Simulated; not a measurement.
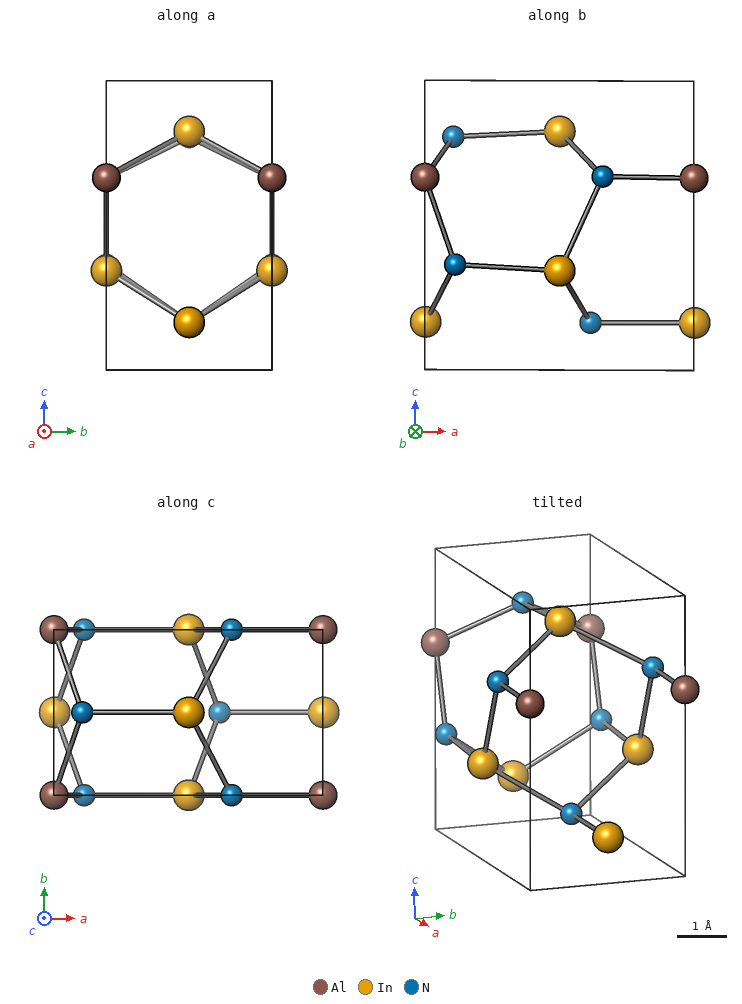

This ball-and-stick model is shown along the a axis, along the b axis, along the c axis and slightly off an axis. The conventional unit cell is drawn as a box.

Lattice parameters: a = 5.5518 Å, b = 3.4173 Å, c = 5.9686 Å, α = 90.000°, β = 90.225°, γ = 90.000°.

### Express the structure as a CIF in P1 with every atom of the cell, with free fractional coordinates to two decimals.

```cif
data_structure
_symmetry_space_group_name_H-M 'P 1'
_symmetry_Int_Tables_number 1
_cell_length_a 5.5518
_cell_length_b 3.4173
_cell_length_c 5.9686
_cell_angle_alpha 90.000
_cell_angle_beta 90.225
_cell_angle_gamma 90.000
_cell_volume 113.23
loop_
_atom_site_label
_atom_site_type_symbol
_atom_site_fract_x
_atom_site_fract_y
_atom_site_fract_z
_atom_site_occupancy
Al1 Al 0.00 0.00 0.66 1
In1 In 0.00 0.50 0.16 1
In2 In 0.50 0.50 0.82 1
In3 In 0.50 0.00 0.34 1
N1 N 0.66 0.00 0.67 1
N2 N 0.62 0.50 0.16 1
N3 N 0.11 0.50 0.81 1
N4 N 0.11 0.00 0.36 1
```

Source of the structure: a structure type filled with these elements by a generator (whether the compound takes this form wasn't checked). Earlier steps of the study, as a rule a relaxation of our own, may have changed the cell and positions, so they can lie some per cent off the listed ones. The program was used for an electronic-structure calculation on it.

Time and hardware: the run behind this (8 atoms in its input) took 35 s of wall time on 4 threads of Intel Xeon 6975P-C (Granite Rapids), with a peak memory of 1.7 GiB. Launch command: `dft run input.yaml --threads 4 --pin off --max-ram 6451MiB --backend cpu --events-out ev --progress --plain --runs-dir out`. The host was shared, and the program was a development build.
